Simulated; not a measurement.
# AlN: a changed input and its effect

System: AlN (P6₃mc, 4 atoms in the cell).
Method of run A: DFT LDA, scalar-relativistic, plane waves, PAW, no spin polarisation.

The structure was built on a prototype by a generator; it need not be a known phase. Text and figures count atoms from 1; the logs count them from 0 in places.

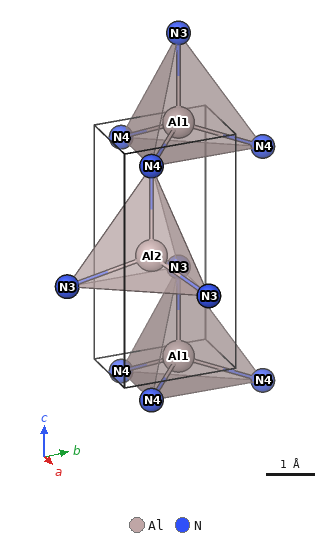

Fig. 1: The input geometry (polyhedral view of the cell of the calculation, seen slightly off an axis; polyhedra are completed across the faces of the cell; atoms are numbered from 1 in the order of the input).

Input, run A:
```yaml
crystal:
  lattice:
    - [3.1137832728, 2.9e-09, 0.0]
    - [-1.5568916389, 2.6966154147, 0.0]
    - [0.0, 0.0, 4.9835883024]
  atoms:
    - { symbol: Al, position: [0.3333333333, 0.6666666667, -0.0034913258] }
    - { symbol: Al, position: [0.6666666667, 0.3333333333, 0.4965086742] }
    - { symbol: "N", position: [0.3333333333, 0.6666666667, 0.3784913258] }
    - { symbol: "N", position: [0.6666666667, 0.3333333333, 0.8784913258] }
basis:
  ecutwfc: 420
kpoints:
  mp_grid: { grid: [9, 9, 6] }
  band_path:
    path:
      - [0.0, 0.0, 0.0]
      - [0.5, 0.0, 0.0]
      - [0.3333333333, 0.3333333333, 0.0]
      - [0.0, 0.0, 0.5]
      - [0.5, 0.0, 0.5]
      - [0.3333333333, 0.3333333333, 0.5]
    npoints: 1
hamiltonian:
  xc: lda
scf:
  occupations: { method: gaussian, width: 0.02 }
  n_extra_bands: 5
output:
  forces: true
  stress: true
  eigenvalues: true
```

Launched with:
```bash
dft run input.yaml --threads 2 --pin off --max-ram 5120MiB --backend cpu --events-out ev --progress --plain --runs-dir out
```

Hardware: 2 threads of Intel Xeon (Sapphire Rapids), 64 GiB of memory available, shared host.

Output, shortened to warnings, some set-up lines, iterations and results (run A):
```
Basis set: ecut = 420 eV, 809 PW (Γ)
Symmetry: 12 space group operations
k-points: 48 of 486 (time reversal used)
Initial density: superposition of atomic densities (neutral atoms: chi_scale 0, normalization atom), corrected by the library's trained network
[...]
SCF iter   1: F=—  HF=-1779.711355 eV  |F-HF|=—  |Δ(HF+E_count)|=         —  Δρ=9.29e-3  dr2=4.17e-2  ethr=1.77e-3  ⟨swp⟩=6.1  Hψ=4188  notcnv=0
SCF iter   2: F=—  HF=-1779.699279 eV  |F-HF|=—  |Δ(HF+E_count)|=   1.21e-2  Δρ=2.60e-3  dr2=2.10e-3  ethr=2.60e-4  ⟨swp⟩=2.4  Hψ=1290  notcnv=0  defer=41
SCF iter   3: F=—  HF=-1779.698577 eV  |F-HF|=—  |Δ(HF+E_count)|=   7.02e-4  Δρ=7.54e-4  dr2=1.02e-4  ethr=1.31e-5  ⟨swp⟩=2.1  Hψ=898  notcnv=0  defer=48
SCF iter   4: F=—  HF=-1779.698533 eV  |F-HF|=—  |Δ(HF+E_count)|=   4.46e-5  Δρ=2.96e-5  dr2=2.68e-7  ethr=6.34e-7  ⟨swp⟩=2.0  Hψ=906  notcnv=0  defer=48
SCF iter   5: F=—  HF=-1779.698534 eV  |F-HF|=—  |Δ(HF+E_count)|=   1.64e-6  Δρ=4.62e-6  dr2=5.03e-9  ethr=1.68e-9  ⟨swp⟩=2.0  Hψ=927  notcnv=0  defer=48
SCF iter   6: F=-1779.698534 eV  HF=-1779.698534 eV  |F-HF|=9.32e-12  |Δ(HF+E_count)|=   1.02e-9  Δρ=3.20e-7  dr2=2.53e-11  ethr=3.14e-11  ⟨swp⟩=5.4  Hψ=2891  notcnv=0
SCF 1 converged in 6 iterations: F = -1779.698534 eV  dr2 = 2.53e-11
NSCF: frozen V_eff on 6 k-points
SCF converged after 6 iterations
Free energy (F): -1779.698534 eV
Harris-Foulkes:  -1779.698534 eV  (|F-HF|=9.32e-12)
Internal energy: -1779.698534 eV  (E = F + TS)
E sigma→0 (E₀):  -1779.698534 eV
Fermi energy:    8.942760 eV
--- Per-component energies (eV) ---
  E_band       = 26.108618
  E_kinetic    = 317.370499
  E_local      = -449.665569  (includes V_loc(G=0)·N_el)
  E_nonlocal   = 114.778823
  E_hartree    = 153.886717
  E_xc         = -201.023684
  E_vxc        = -214.970085  (∫ρ·V_xc dr)
  E_paw        = -1123.848637  (= ΣΔE_a)
  E_vpaw       = -49.178610  (= ΣTr[D̂ρ^β])
  E_aug_tail   = 0.000182  (compensation charges beyond the density's cutoff)
  E_ewald      = -591.468387
  E_core_change = 0.271521  (= ΣΔE_core)
  E_smearing   = -0.000000  (= −TS)
  E_closure    = 0.000000  (closes the sum)
  Σ components = -1779.698534   (vs F -1779.698534, Δ=0.00e0)
--- Forces (eV/Å), atoms counted from 1 ---
  atom   1  Al     0.00000000    -0.00000000     0.01043379
  atom   2  Al     0.00000000     0.00000000     0.01043379
  atom   3  N      0.00000000     0.00000000    -0.01044674
  atom   4  N      0.00000000    -0.00000000    -0.01044674
  max |Σ_I F_I| component: 2.59e-5 eV/Å
--- Stress (GPa, compression-positive) ---
       -4.988996      -0.000000       0.000000
       -0.000000      -4.988996       0.000000
        0.000000       0.000000      -4.677413
  P = ⅓ Tr σ = -4.8851 GPa (-48.851 kbar)
```

The input of run B differs as follows (lines with − go, lines with + come):
```diff
-  mp_grid: { grid: [9, 9, 6] }
+  mp_grid: { grid: [6, 6, 4] }
-  xc: lda
+  xc: pbesol
```

How does run B compare with run A?

The total energies belong to different methods, so their difference says nothing on which is more stable or more accurate. The gap on the mesh goes from 4.20 to 4.09 eV. The pressure goes from −4.89 to −0.01 GPa. The functional changes from LDA to PBEsol. The number of SCF iterations is the same. The irreducible k-points go from 48 to 21.

Output, shortened to warnings, some set-up lines, iterations and results (run B):
```
Basis set: ecut = 420 eV, 809 PW (Γ), exchange–correlation on 48×48×72 points (8 copies of the dense FFT grid, shifted against one another)
Symmetry: 12 space group operations
k-points: 21 of 144 (time reversal used)
Initial density: superposition of atomic densities (neutral atoms: chi_scale 0, normalization atom), corrected by the library's trained network
[...]
SCF iter   1: F=—  HF=-1811.928961 eV  |F-HF|=—  |Δ(HF+E_count)|=         —  Δρ=1.03e-2  dr2=4.73e-2  ethr=1.77e-3  ⟨swp⟩=6.2  Hψ=1799  notcnv=0
SCF iter   2: F=—  HF=-1811.915688 eV  |F-HF|=—  |Δ(HF+E_count)|=   1.33e-2  Δρ=1.70e-3  dr2=1.47e-3  ethr=2.96e-4  ⟨swp⟩=2.9  Hψ=615  notcnv=0  defer=16
SCF iter   3: F=—  HF=-1811.915337 eV  |F-HF|=—  |Δ(HF+E_count)|=   3.51e-4  Δρ=4.59e-4  dr2=4.62e-5  ethr=9.20e-6  ⟨swp⟩=2.6  Hψ=404  notcnv=0  defer=21
SCF iter   4: F=—  HF=-1811.915216 eV  |F-HF|=—  |Δ(HF+E_count)|=   1.20e-4  Δρ=1.62e-5  dr2=4.48e-8  ethr=6.25e-10  ⟨swp⟩=7.2  Hψ=1657  notcnv=0
SCF iter   5: F=-1811.915216 eV  HF=-1811.915216 eV  |F-HF|=3.02e-10  |Δ(HF+E_count)|=   1.46e-8  Δρ=2.19e-6  dr2=8.35e-10  ethr=2.80e-10  ⟨swp⟩=2.1  Hψ=374  notcnv=0
SCF iter   6: F=-1811.915216 eV  HF=-1811.915216 eV  |F-HF|=3.48e-11  |Δ(HF+E_count)|=  4.93e-10  Δρ=4.42e-7  dr2=5.41e-11  ethr=5.22e-12  ⟨swp⟩=1.1  Hψ=746  notcnv=0
SCF 1 converged in 6 iterations: F = -1811.915216 eV  dr2 = 5.41e-11
NSCF: frozen V_eff on 6 k-points
SCF converged after 6 iterations
Free energy (F): -1811.915216 eV
Harris-Foulkes:  -1811.915216 eV  (|F-HF|=3.48e-11)
Internal energy: -1811.915216 eV  (E = F + TS)
E sigma→0 (E₀):  -1811.915216 eV
Fermi energy:    9.088725 eV
--- Per-component energies (eV) ---
  E_band       = 28.534375
  E_kinetic    = 317.509397
  E_local      = -446.188955  (includes V_loc(G=0)·N_el)
  E_nonlocal   = 111.263469
  E_hartree    = 153.734173
  E_xc         = -201.379278
  E_vxc        = -214.927430  (∫ρ·V_xc dr)
  E_paw        = -1155.480299  (= ΣΔE_a)
  E_vpaw       = -46.590631  (= ΣTr[D̂ρ^β])
  E_aug_tail   = 0.000188  (compensation charges beyond the density's cutoff)
  E_ewald      = -591.468387
  E_core_change = 0.094476  (= ΣΔE_core)
  E_smearing   = -0.000000  (= −TS)
  E_closure    = -0.000000  (closes the sum)
  Σ components = -1811.915216   (vs F -1811.915216, Δ=0.00e0)
--- Forces (eV/Å), atoms counted from 1 ---
  atom   1  Al    -0.00000000    -0.00000000    -0.00108514
  atom   2  Al     0.00000000     0.00000000    -0.00108514
  atom   3  N      0.00000000     0.00000000     0.00108494
  atom   4  N     -0.00000000    -0.00000000     0.00108494
  max |Σ_I F_I| component: 3.93e-7 eV/Å
--- Stress (GPa, compression-positive) ---
       -0.002721      -0.000000      -0.000000
        0.000000      -0.002721       0.000000
        0.000000       0.000000      -0.021532
  P = ⅓ Tr σ = -0.0090 GPa (-0.090 kbar)
```

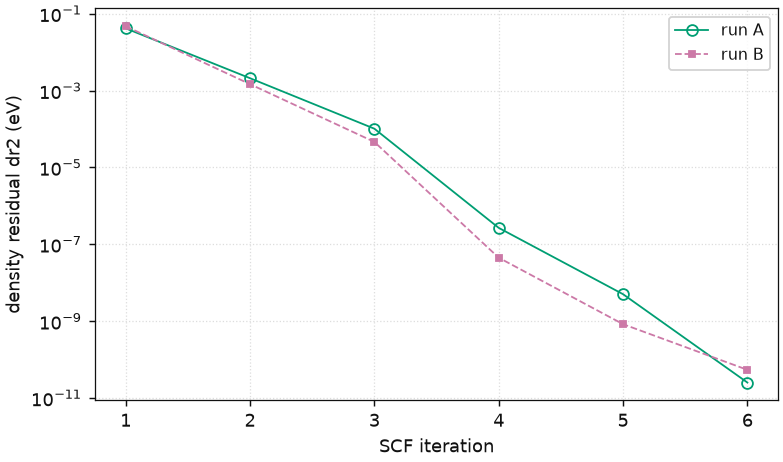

Fig. 2: Convergence of the two runs: density residual dr2 against the SCF iteration. Run A takes 6 iterations in all, and run B takes 6.

The two runs side by side:

| quantity | run A | run B |
| --- | --- | --- |
| outcome | converged | converged |
| free energy per atom (eV) | −444.9246 | −452.9788 |
| gap on the mesh (eV) | 4.20 | 4.09 |
| pressure (GPa) | −4.89 | −0.01 |
| largest force (eV/Å) | 0.010 | 0.001 |
| SCF iterations | 6 | 6 |
| irreducible k-points | 48 | 21 |
| plane waves at Γ | 809 | 809 |
| wall time (shared host) | 1.4 s | 0.86 s |
